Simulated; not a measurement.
System: Mg₂Si, space group Fm-3m (No. 225), 3 atoms in the cell, antifluorite type, hydrostatic strain +5.0%.

```xyz
3
Lattice="0.0000 3.3274 3.3274 3.3274 0.0000 3.3274 3.3274 3.3274 0.0000" Properties=species:S:1:pos:R:3 pbc="T T T"
Si    0.0000    0.0000    0.0000
Mg    1.6637    1.6637    1.6637
Mg    4.9911    4.9911    4.9911
```

DFT, HSE06, plane waves, PAW, no spin polarisation, 6×6×6 k mesh, 420 eV cutoff.

What will the density of states look like?

There is a gap; over the k points computed it is 0.61 eV (indirect; the smallest direct gap is 1.62 eV). The upper group of valence states starts about 4.8 eV under the valence-band top, with a gap beneath it; it holds about 6 electrons a cell.

The cell is at −6 GPa in this functional.

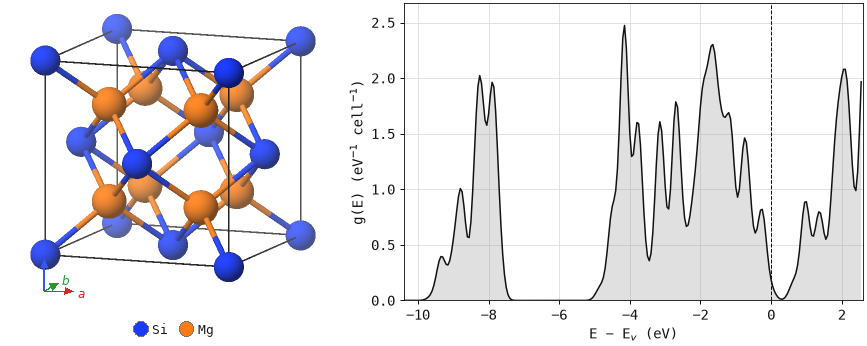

Density of states, beside the structure. Energies are counted from the top of the valence band. The curve is built from the levels of the k mesh with Gaussians 0.3 eV wide, which also blur the band edges.

Cost: the HSE06 single point behind this (3 atoms in its input) took 1.9 min (wall time) on 2 threads of Arm Neoverse N1, with a peak memory of 1.4 GiB. The host was shared with other jobs. The program was a development build.
